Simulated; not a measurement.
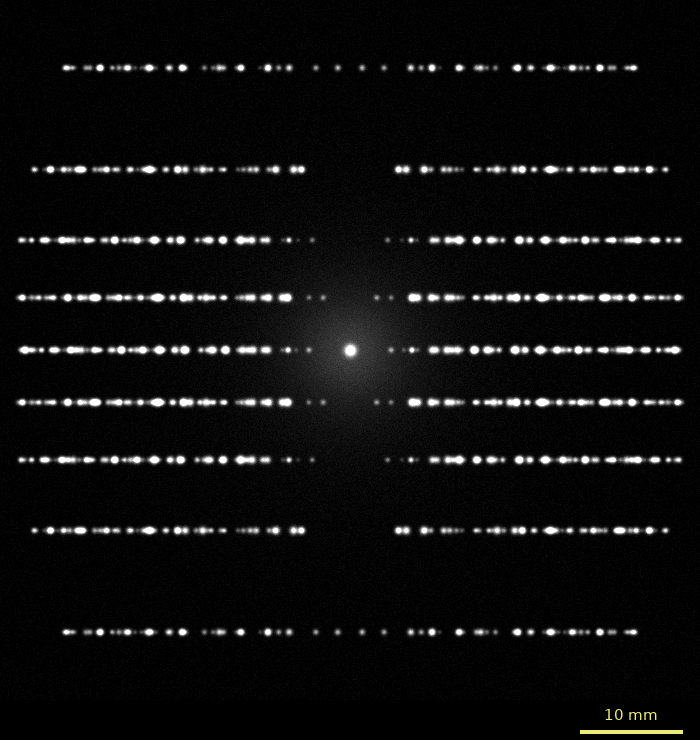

Simulated X-ray rotation photograph: Mo Kα radiation (λ = 0.7107 Å), cylindrical film of radius 30.0 mm unrolled, rotation axis vertical and normal to the beam, kinematic intensities without Lorentz or polarisation factors, the film spanning ±63° about the beam; spots down to d = 0.67 Å.

> Measure the layer lines and find the identity period along the axis.

The first layer line lies 5.2 mm from the equator, so tan ν = 0.172, sin ν = 0.170 and the period is λ/sin ν = 4.18 Å. Further lines follow at 10.8, 17.8, 27.8 mm.

The crystal is ZrSbRh, space group Pnma (No. 62), a = 7.003 Å, b = 4.181 Å, c = 8.062 Å. Structure: coordinates from a relaxation (final pressure about 4.3 GPa) with the program, DFT, PAW plane waves, pbe+U; the starting structure was generated, so it need not be a known form of this composition.

> About which axis was it rotated?

About [010], whose length in the conventional cell is 4.181 Å.

Time and hardware: the run behind this (12 atoms in its input) took 2.4 min (wall time) on 2 threads of Intel Xeon 6975P-C (Granite Rapids), with a peak memory of 1.2 GiB. The host was shared, and the program was a development build.
